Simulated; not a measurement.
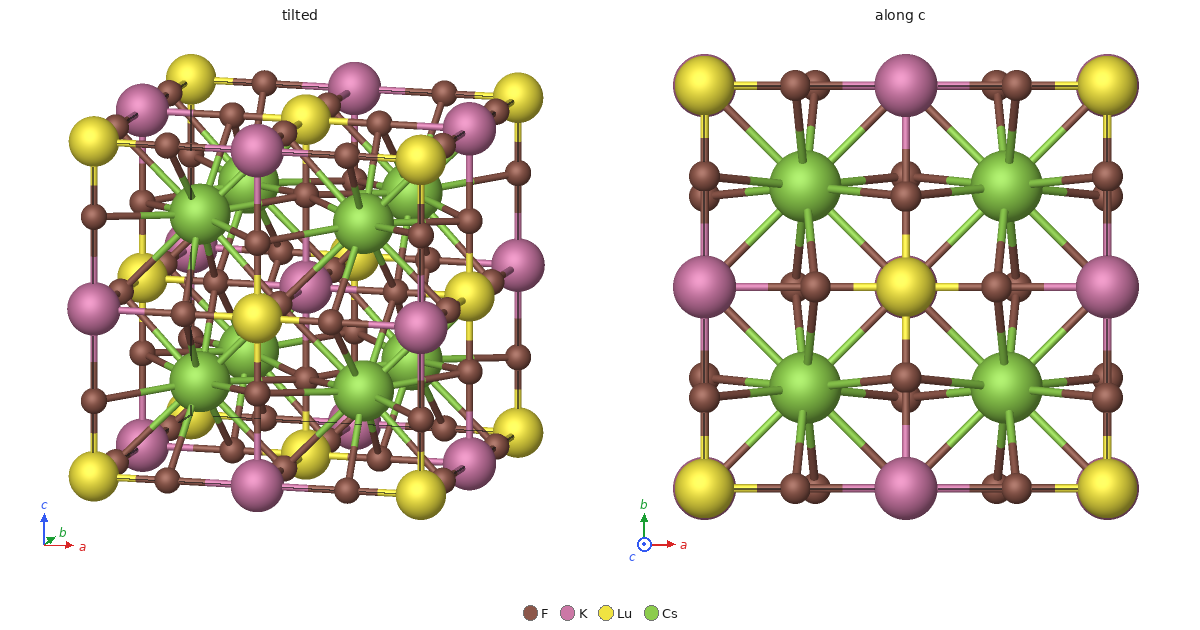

The figure gives a ball-and-stick picture of the atoms, viewed slightly off an axis and along the c axis. One conventional unit cell is outlined, and atoms on its boundary appear in each equivalent place. Cell: a = 9.54 Å, b = 9.54 Å, c = 9.54 Å, α = 90.00°, β = 90.00°, γ = 90.00°.

Provenance: a generated cell, made by putting these elements into a known structure type (the compound may or may not exist in this form); not relaxed. An electronic-structure calculation with the program was run on it.

**What is this?**

Formula: Cs$_{2}$KLuF$_{6}$. Space group: Fm-3m (No. 225). Lattice: face-centred cubic. Prototype: double perovskite (elpasolite, K₂NaAlF₆ type). It has 40 atoms to the cell (8 Cs, 4 K, 4 Lu, 24 F). About every F there are four Cs, one K and one Lu in a distorted octahedral arrangement (about 3.4 Å to Cs, 2.6 Å to K, 2.1 Å to Lu). Each K atom is coordinated by six F in an octahedral arrangement at about 2.6 Å. Lu is surrounded by six F in an octahedral arrangement at about 2.1 Å. The neighbours of Cs are twelve F at about 3.4 Å. With all bonds counted the structure is a three-dimensional framework. Leaving out the bonds to Cs and K, what remains is separate LuF6 groups.

Electronic-structure method: DFT, PAW plane waves, PBE. Parameters: E_cut = 420 eV, k-points about 0.23 Å⁻¹ apart, Gaussian smearing of 0.024 eV, no spin polarisation.

**What does the calculation say: metal or gapped?**

An insulator at this level, with a gap of 5.67 eV on the k-mesh.

**What net charge does each kind of atom have (Bader)?**

Cs +0.91 e; K +0.88 e; Lu +2.27 e; F -0.83 e.

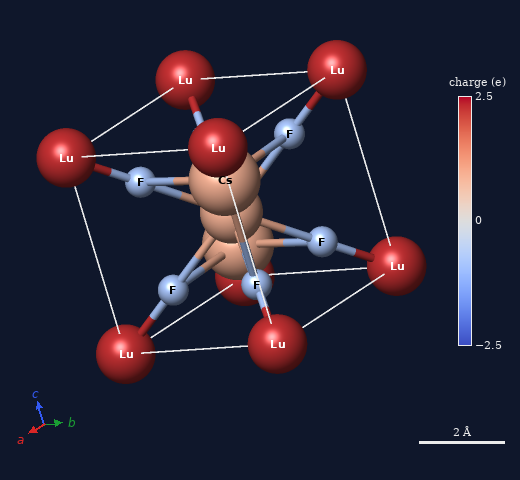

The atoms coloured by those charges. The run's cell of 10 atoms is drawn, so axes and origin can differ from the first picture.

**Is the structure in equilibrium?**

No. The largest force is 0.10 eV/Å, on F. The pressure is 0.2 GPa, so the cell would expand.

The run behind this (10 atoms in its input) took 73 s of wall time on one thread (processor not recorded). The program was a development build.
